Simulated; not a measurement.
# Mending a single-point calculation on NiSi

System: NiSi (Fm-3m, 2 atoms in the cell).
Method of the first run: DFT, PBEsol, all-electron LAPW.

Text and figures count atoms from 1; the logs count them from 0 in places.

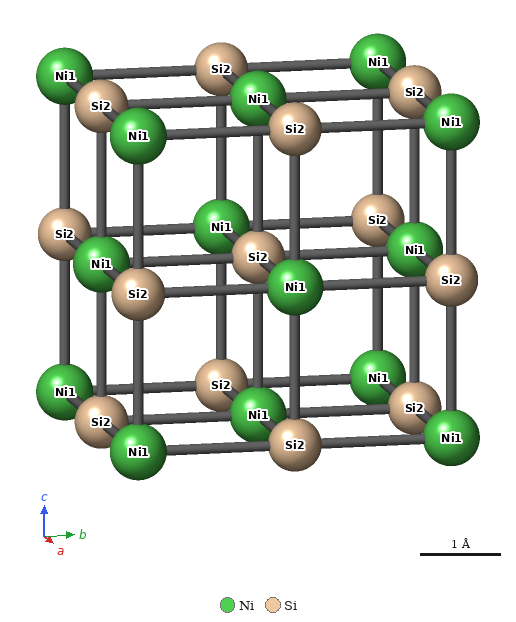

Fig. 1: The input geometry (ball-and-stick view of the cell 4 times as large as that of the calculation, set on its symmetry axes, seen slightly off an axis; atoms are numbered from 1 in the order of the input). Near neighbours in the crystal (not all of them lie inside the picture): Ni has 6 Si at 2.02 Å; Si has 6 Ni at 2.02 Å.

The input, the first run:
```yaml
crystal:
  lattice:
    - [0.0, 2.0181660347, 2.0181660347]
    - [2.0181660347, 0.0, 2.0181660347]
    - [2.0181660347, 2.0181660347, 0.0]
  atoms:
    - { symbol: Ni, position: [0.0, 0.0, 0.0] }
    - { symbol: Si, position: [0.5, 0.5, 0.5] }
kpoints:
  mp_grid: { grid: [14, 14, 14] }
scf:
  occupations: { method: fermi_dirac, width: 0.08 }
  NELM: 400
  max_iter: 100
hamiltonian:
  xc: pbesol
  pseudopotentials: { kind: all_electron, lapw: { basis_error: 0.001 } }
output:
  forces: true
  stress: true
  eigenvalues: true
  populations: true
```

Command:
```bash
dft run input.yaml --threads 1 --pin off --max-ram 2048MiB --backend cpu --events-out ev --progress --plain --runs-dir out
```

Hardware: 1 thread of Intel Xeon (Granite Rapids), 64 GiB of memory available, shared host.

Output (the first run):
```
Error: YAML parse error: error: line 13 column 3: unknown field `NELM`, expected one of max_iter, algorithm, n_extra_bands, self_checks, convergence, lower_state_search, omitted_lower_state_checks, lower_solution_reach, mixing, occupations, eigensolver, initial_density, exx
  --> <input>:13:3
   |
11 | scf:
12 |   occupations: { method: fermi_dirac, width: 0.08 }
13 |   NELM: 400
   |   ^ unknown field `NELM`, expected one of max_iter, algorithm, n_extra_bands, self_checks, convergence, lower_state_search, omitted_lower_state_checks, lower_solution_reach, mixing, occupations, eigensolver, initial_density, exx
14 |   max_iter: 100
15 | hamiltonian:
   |
```

Q: What should be changed in this input?

A: This input holds a deliberate fault: a keyword of another program (`scf.NELM`). The program refused the input: “YAML parse error: error: line 13 column 3: unknown field `NELM`, expected one of max_iter, algorithm, n_extra_bands, self_checks, convergence, lower_state_search, omitted_lower_state_checks, lower_solution_reach, mixing, occupations, eigensolver, initial_density, exx --> <input>:13:3 | 11 | scf: 12 | occupations: { …”

A run of the same system that converges differs from this input as follows (lines with − go, lines with + come):
```diff
-  NELM: 400
-  max_iter: 100
```

Output, shortened to warnings, some set-up lines, iterations and results (the second run):
```
Basis set: ecut = 423.84768566937663 eV, 331 PW (Γ), exchange–correlation at level 2
Symmetry: 48 space group operations
k-points: 104 of 2744
Initial density: superposition of atomic densities (chi_scale 0.1, normalization cell, long waves kept (reshape's long-wave potential 0.00 eV rms))
[...]
SCF iter   1: F=—  HF=-49222.706236 eV  |F-HF|=—  |Δ(HF+E_count)|=         —  Δρ=4.45e-2  dr2=2.96e-1  ethr=9.91e-4  ⟨swp⟩=2.2  Hψ=12938  notcnv=0
SCF iter   2: F=—  HF=-49222.650839 eV  |F-HF|=—  |Δ(HF+E_count)|=   5.54e-2  Δρ=1.68e-2  dr2=1.84e-2  ethr=6.13e-5  ⟨swp⟩=2.0  Hψ=9698  notcnv=0
SCF iter   3: F=—  HF=-49222.592103 eV  |F-HF|=—  |Δ(HF+E_count)|=   5.87e-2  Δρ=1.85e-2  dr2=5.20e-2  ethr=6.13e-5  ⟨swp⟩=3.0  Hψ=5840  notcnv=0
SCF iter   4: F=—  HF=-49222.574533 eV  |F-HF|=—  |Δ(HF+E_count)|=   1.76e-2  Δρ=5.35e-3  dr2=3.54e-3  ethr=6.13e-5  ⟨swp⟩=2.0  Hψ=5326  notcnv=0
SCF iter   5: F=—  HF=-49222.573630 eV  |F-HF|=—  |Δ(HF+E_count)|=         —  Δρ=1.62e-3  dr2=3.20e-4  ethr=1.18e-5  ⟨swp⟩=2.0  Hψ=5326  notcnv=0
SCF iter   6: F=—  HF=-49222.573548 eV  |F-HF|=—  |Δ(HF+E_count)|=   8.28e-5  Δρ=2.76e-4  dr2=9.30e-6  ethr=1.07e-6  ⟨swp⟩=2.0  Hψ=5326  notcnv=0
SCF iter   7: F=-49222.573546 eV  HF=-49222.573546 eV  |F-HF|=4.99e-8  |Δ(HF+E_count)|=   1.61e-6  Δρ=2.50e-5  dr2=7.98e-8  ethr=3.10e-8  ⟨swp⟩=2.0  Hψ=5326  notcnv=0
SCF 1 converged in 7 iterations: F = -49222.573546 eV  dr2 = 7.98e-8
SCF converged after 7 iterations
Free energy (F): -49222.573546 eV
Harris-Foulkes:  -49222.573546 eV  (|F-HF|=4.99e-8)
Internal energy: -49222.555274 eV  (E = F + TS)
E sigma→0 (E₀):  -49222.564410 eV
Entropy (-TS):   -0.018272 eV (-9.136 meV/atom)
Fermi energy:    24.948197 eV
--- Per-component energies (eV) ---
  E_band       = -746.197814
  E_kinetic    = 49956.531071
  E_xc         = -2261.734437
  E_electrostatic = -96917.351908  (all electrons and nuclei)
  E_smearing   = -0.018272  (= −TS)
  E_closure    = 0.000000  (closes the sum)
  E_atoms      = -49212.556317  (free atoms, spherical and without spin; not in F)
  Σ components = -49222.573546   (vs F -49222.573546, Δ=0.00e0)
  Basis errors (estimates in eV, not in F): energy 3.7e-4 per atom: plane waves 3.3e-4 (1.8e-4 summed), levels above the bands 3.0e-51, relativity 3.0e-8, radial functions 3.7e-5, core shells 1.6e-8; eigenvalues (radial functions only) 2.5e-6; not estimated: angular momenta, meshes, grids; target …
--- Forces (eV/Å), atoms counted from 1 ---
  atom   1  Ni    -0.00000000     0.00000000     0.00000000
  atom   2  Si     0.00000000    -0.00000000     0.00000000
  max |Σ_I F_I| component: 1.38e-30 eV/Å
--- Stress (GPa, compression-positive) ---
      184.430716      -0.000000       0.000000
       -0.000000     184.430716      -0.000000
        0.000000      -0.000000     184.430716
  P = ⅓ Tr σ = 184.4307 GPa (1844.307 kbar)
--- Löwdin populations: 2 sites ---
  site symbol       q [e]
     0     Ni     27.5573
     1     Si     14.2267
  spilling = 0.005142 (of n_electrons = 42.000000)
```

The two runs side by side:

| quantity | the first run | the second run |
| --- | --- | --- |
| outcome | refused | converged |
| free energy per atom (eV) | – | −24611.2868 |
| pressure (GPa) | – | 184.43 |
| volume per atom (Å³) | – | 8.22 |
| largest force (eV/Å) | – | 0.000 |
| SCF iterations | – | 7 |
| irreducible k-points | – | 104 |
| plane waves at Γ | – | 331 |

Notes on the second run: The run has no spin polarisation, so a magnetic state may lie lower. The cell is under a pressure of 184 GPa at this level, so it is not at its equilibrium volume.
